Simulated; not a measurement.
TiTe2: several calculations on one system

### Relaxation

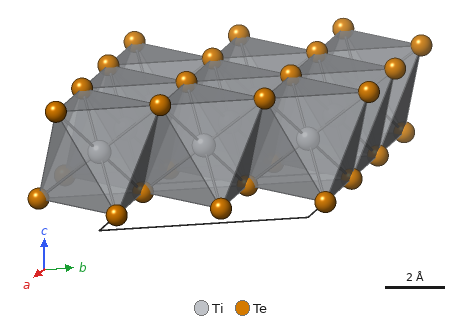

A slab of composition TiTe2, before the relaxation. Style: polyhedral. Shown: the 2 × 2 repeat of the cell, outlined in the plane, without the vacuum, slightly off an axis.

Theory: DFT PBE+D3(BJ), scalar-relativistic, plane waves, PAW.

The input:
```yaml
crystal:
  lattice:
    - [3.6983797683, 0.0, 0.0]
    - [-1.8491898842, 3.2028908322, 0.0]
    - [0.0, 0.0, 32.0]
  atoms:
    - { symbol: Ti, position: [0.0, 0.0, 0.5] }
    - { symbol: Te, position: [0.3333333333, 0.6666666667, 0.5546483463] }
    - { symbol: Te, position: [0.6666666667, 0.3333333333, 0.4453516537] }
  periodic: [true, true, false]
basis:
  ecutwfc: 420
kpoints:
  mp_grid: { grid: [15, 15, 1] }
hamiltonian:
  xc: pbe
  dispersion: d3bj
scf:
  occupations: { method: gaussian, width: 0.1 }
output:
  forces: true
  stress: true
  eigenvalues: true
relax:
  adjacent_minimum: "off"
  f_tol: 0.005
  max_steps: 80
  cell: { stress_2d_tol: 0.02 }
```

Q: Predict the outcome.

A: The largest moves relative to the cell and the layer's centre, 0.013 Å, are those of Te2 and Te3. Te2 goes along the normal (+c). Ti stays in place. In the plane the drawn cell goes a 7.397 → 7.360 Å (−0.5 %), b 7.397 → 7.360 Å (−0.5 %). The energy falls by 1.5 meV per cell of the calculation in 3 accepted moves (4 points after the start). Largest force component: 0.045 eV/Å at the start, under 0.0001 eV/Å at the end. The SCF was repeated once at an unchanged geometry on a basis and grid sized afresh for the cell, which shifted the energy by 0.1 meV per cell of the calculation at most.

Final geometry:

```
Ti Te
1.0
     3.67982    0.00000    0.00000
    -1.83991    3.18682    0.00000
     0.00000    0.00000   32.00000
Ti Te
1 2
Cartesian
  0.0000 0.0000 16.0000
  0.0000 2.1245 17.7620
  1.8399 1.0623 14.2380
```

### Relaxation

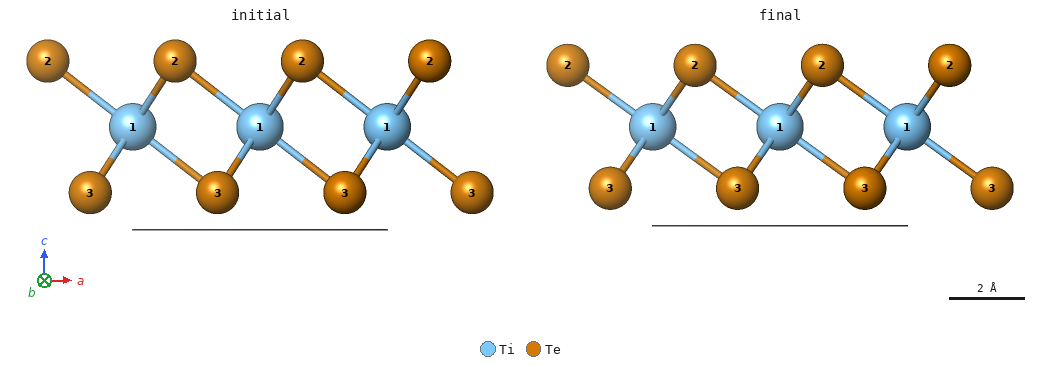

The structure of a slab of composition TiTe₂ before (left) and after (right) a relaxation, at one scale.

A ball-and-stick model of the 2 × 1 repeat of the cell, outlined in the plane, without the vacuum, seen along the b axis.

Case: biaxial strain +0.070, atoms relaxed.

Computed with an electronic-structure code, DFT PBE+D3(BJ), scalar-relativistic, plane waves, PAW. (plane-wave cutoff 420 eV; k-point mesh 15 × 15 × 1; occupations gaussian; smearing width 0.1 eV; no spin polarisation; atoms relaxed in a fixed cell; force threshold 0.01 eV/Å; at most 40 steps)

### Summarise the run.

The largest moves relative to the layer's centre, 0.12 Å, are those of Te2 and Te3. Te3 goes along the normal (+c). Ti stays in place. The cell stays as it was. Among the contacts that change: Ti1–Te2 2.876 → 2.807 Å. Among the angles between lasting bonds that change: Te2–Ti1–Te3 93.6° → 90.9°, Te2–Ti1–Te2 86.4° → 89.1°, Ti1–Te2–Ti1 86.4° → 89.1°. The energy falls by 97.5 meV per cell of the calculation in 3 accepted moves (4 points after the start). The largest force component goes from 0.82 to 0.0024 eV/Å. 1 step only repeated the SCF at the same geometry.

### A change

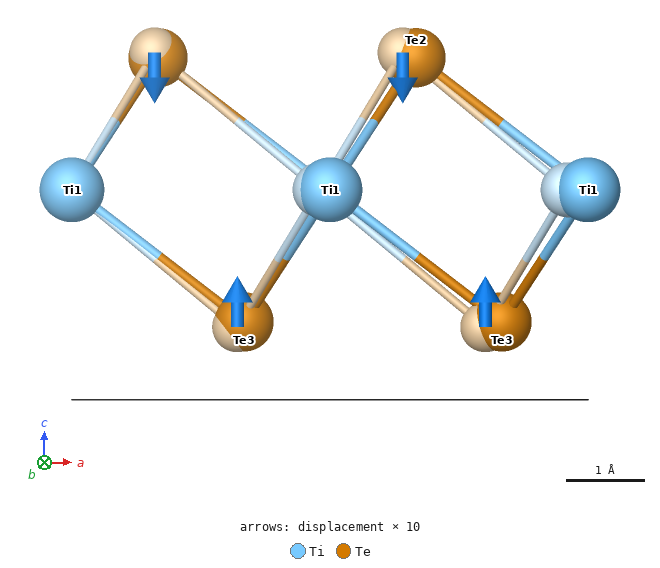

A slab of composition TiTe$_{2}$, drawn pale, and a changed version of it, drawn solid. The blue arrows show how the atoms are displaced (without the part that the change of the cell carries along), magnified 10 times. A ball-and-stick model of the 2 × 2 repeat of the cell, outlined in the plane, without the vacuum, seen along the b axis.

Computed with DFT PBE+D3(BJ), scalar-relativistic, plane waves, PAW. Set-up: plane-wave cutoff 420 eV; k-point mesh 15 × 15 × 1; occupations gaussian; smearing width 0.1 eV; no spin polarisation.

Describe the change and its computed effect.

The sheet is strained in its plane (biaxially) by +4.0 %. The atoms are relaxed. Energy change: +22.2 meV per atom. In the plane the drawn cell goes a 7.360 → 7.654 Å (+4.0 %), b 7.360 → 7.654 Å (+4.0 %). The largest moves relative to the cell and the layer's centre, 0.065 Å, are those of Te2 and Te3. Te3 goes along the normal (+c). Ti stays in place. Near-neighbour distances before and after: Te–Ti 2.760 → 2.786 Å. The space group stays P-3m1 (No. 164).

Wall-clock times with 3 atoms in the input, where recorded: PBE+D3(BJ) cell relaxation, 72 s; PBE+D3(BJ) relaxation (2 runs), 72 to 73 s each. They ran on one thread (processor not recorded). This isn't a like-for-like benchmark. The program was a development build.
